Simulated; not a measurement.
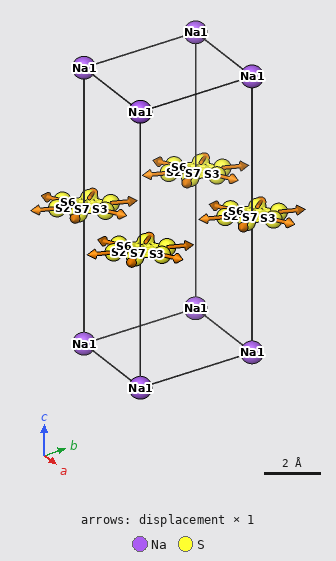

A relaxation of solid NaS6 (a generated structure, set up in P6/mmm) (coarse preliminary run). The starting structure is drawn; orange arrows show the displacements (the part carried along by the change of the cell is left out), at their true length.

The picture is a ball-and-stick view of the cell of the calculation, seen slightly off an axis.

Level of theory: DFT PBE, scalar-relativistic, plane waves, PAW.

Input
```yaml
crystal:
  lattice:
    - [6.11396662, 0.0, 0.0]
    - [-3.05698331, 5.29485041, 0.0]
    - [0.0, 0.0, 10.251207]
  atoms:
    - { symbol: Na, position: [0.0, 0.0, 0.0] }
    - { symbol: S, position: [0.90426519, 0.80853038, 0.5] }
    - { symbol: S, position: [0.19146962, 0.09573481, 0.5] }
    - { symbol: S, position: [0.90426519, 0.09573481, 0.5] }
    - { symbol: S, position: [0.09573481, 0.19146962, 0.5] }
    - { symbol: S, position: [0.80853038, 0.90426519, 0.5] }
    - { symbol: S, position: [0.09573481, 0.90426519, 0.5] }
basis:
  ecutwfc: 420
kpoints:
  mp_grid: { grid: [3, 3, 2] }
hamiltonian:
  xc: pbe
scf:
  occupations: { method: gaussian, width: 0.1 }
  lower_state_search: "off"
output:
  forces: true
  stress: true
  eigenvalues: true
relax:
  adjacent_minimum: "off"
  f_tol: 0.04
  max_steps: 70
  cell: { stress_tol: 0.4 }
```

Run as
```bash
dft run input.yaml --threads 1 --pin off --max-ram 2560MiB --backend cpu --events-out ev --progress --plain --runs-dir out
```

What happened in the run?

Answer. Over 17 accepted moves (18 points after the start) the energy falls by 436.695 eV per cell of the calculation. The largest force component goes from 300 to 0.0089 eV/Å. The pressure goes from 290.05 to 0.08 GPa. The SCF was repeated once at an unchanged geometry on a basis and grid sized afresh for the cell, which shifted the energy by 8.5 meV per cell of the calculation at most. The largest moves relative to the cell, 1.03 Å, are those of S2, S3, S4, S5, S6 and S7. S3 goes along [2 1 0]. Na stays in place. The volume changes by −42.8 %, with a = b 6.114 → 6.945 Å (+13.6 %), c 10.251 → 4.548 Å (−55.6 %). Near-neighbour distances that change, for instance: S2–S5 2.028 → 4.362 Å, Na1–S2 5.225 → 3.151 Å, S2–S3 1.756 → 3.778 Å, S2–S6 1.014 → 2.181 Å. New near contacts form, among them: Na1–S2 (5.22 → 3.15 Å), Na1–S3 (5.22 → 3.15 Å), Na1–S4 (5.22 → 3.15 Å), Na1–S5 (5.22 → 3.15 Å). Near contacts open, among them: S2–S3 (1.76 → 3.78 Å), S2–S4 (1.76 → 3.78 Å), S2–S5 (2.03 → 4.36 Å), S3–S4 (1.76 → 3.78 Å). The space group stays P6/mmm (No. 191).

The PBE cell relaxation behind this (7 atoms in its input) took 3.8 min on one thread of AMD EPYC (Zen 3), with a peak memory of 0.53 GiB. The host was shared, and the program was a development build.
